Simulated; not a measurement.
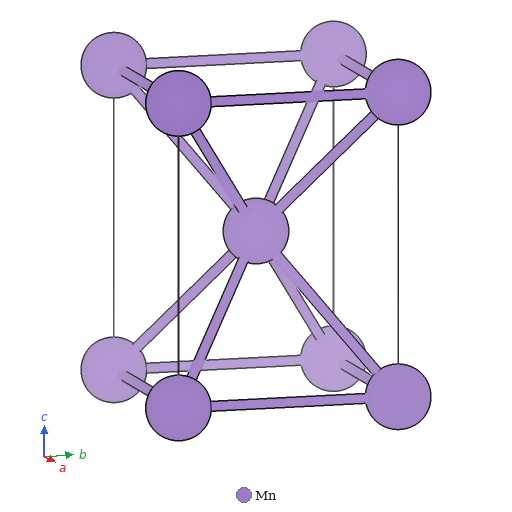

System: Mn, space group I4/mmm (No. 139). The picture shows the conventional cell.

Structure:
```xyz
2
Lattice="2.6112 0.0000 0.0000 0.0000 2.6112 0.0000 0.0000 0.0000 3.5272" Properties=species:S:1:pos:R:3 pbc="T T T"
Mn    0.0000    2.6112    0.0000
Mn    1.3056    1.3056    1.7636
```

One of the inputs:
```
crystal:
  lattice:
    - [2.5759241339, 0.0, 0.0]
    - [0.0, 2.5759241339, 0.0]
    - [0.0, 0.0, 3.479512661]
  atoms:
    - { symbol: Mn, position: [0.0, 1.0, 0.0], spin: 2.145 }
    - { symbol: Mn, position: [0.5, 0.5, 0.5], spin: -2.145 }
hamiltonian:
  xc: rpbe
  pseudopotentials:
    kind: paw
    paw:
      Mn: "pseudopotentials/Mn.paw"
basis:
  ecutwfc: 420
  fft_grid_basis: typed
kpoints:
  mp_grid: { grid: [14, 14, 10], shift: [0, 0, 0] }
magnetization:
  spin_polarized: true
scf:
  occupations: { method: fermi_dirac, width: 0.05 }
  lower_state_search: "off"
output:
  stress: true
```

Calculation: plane-wave DFT, scalar-relativistic PAW made under PBE with cores redone for the functional, no dispersion; the given relaxed cell is scaled uniformly, energy at zero smearing counts from the unscaled cell, pressure at the given Fermi-Dirac smearing is positive in compression. Level: RPBE, spin-polarised. The state reached is antiferromagnetic.

wave cutoff 420 eV; smearing width 0.05 eV; k mesh 14×14×10.

V(given) is 12.02 Å³/atom.

Describe the result: the energy change per atom, pressure and largest site moment against V/V(given). The V/V(given) takes the values 0.88, 0.92, 0.96, 1.00, 1.04, 1.08, 1.12.

A third-order Birch–Murnaghan fit gives V0 = 12.04 Å³/atom, B0 = 122 GPa and B′ = 5.7. The energy change per atom is 89.35 meV at V/V(given) 0.88 and 50.30 meV at 1.12; the lowest computed point is at V/V(given) 1.00 (0.00 meV), and no other minimum shows. The pressure falls from 20.93 GPa at V/V(given) 0.88 to −9.70 GPa at 1.12, and changes sign near 1.00. The largest site moment rises from 1.38 μB at V/V(given) 0.88 to 2.66 μB at 1.12.

```json
{"V/V(given)": "0.88", "energy change per atom (meV)": "89.35", "pressure (GPa)": "20.93", "largest site moment (μB)": "1.38"}
{"V/V(given)": "0.92", "energy change per atom (meV)": "37.33", "pressure (GPa)": "13.25", "largest site moment (μB)": "1.74"}
{"V/V(given)": "0.96", "energy change per atom (meV)": "8.34", "pressure (GPa)": "5.88", "largest site moment (μB)": "1.95"}
{"V/V(given)": "1.00", "energy change per atom (meV)": "0.00", "pressure (GPa)": "0.03", "largest site moment (μB)": "2.14"}
{"V/V(given)": "1.04", "energy change per atom (meV)": "6.96", "pressure (GPa)": "-4.18", "largest site moment (μB)": "2.33"}
{"V/V(given)": "1.08", "energy change per atom (meV)": "24.54", "pressure (GPa)": "-7.26", "largest site moment (μB)": "2.51"}
{"V/V(given)": "1.12", "energy change per atom (meV)": "50.30", "pressure (GPa)": "-9.70", "largest site moment (μB)": "2.66"}
```

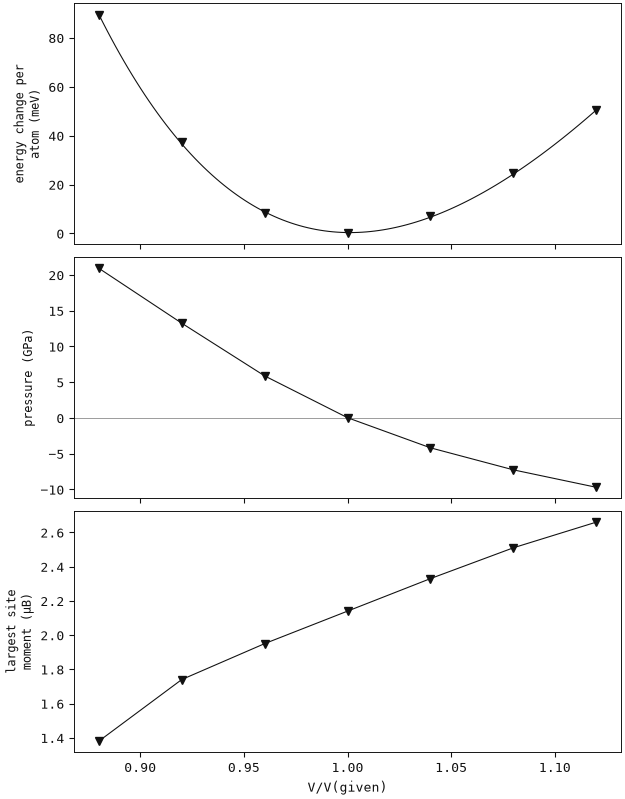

Keep in mind: search for a lower magnetic state is off.

Time and hardware: 7 timed runs behind this (RPBE equation of state; inputs of 2 atoms) took 2.4 to 9.2 s of wall time each (median 3.3 s), on 2 threads (processor not recorded). The program was a development build.
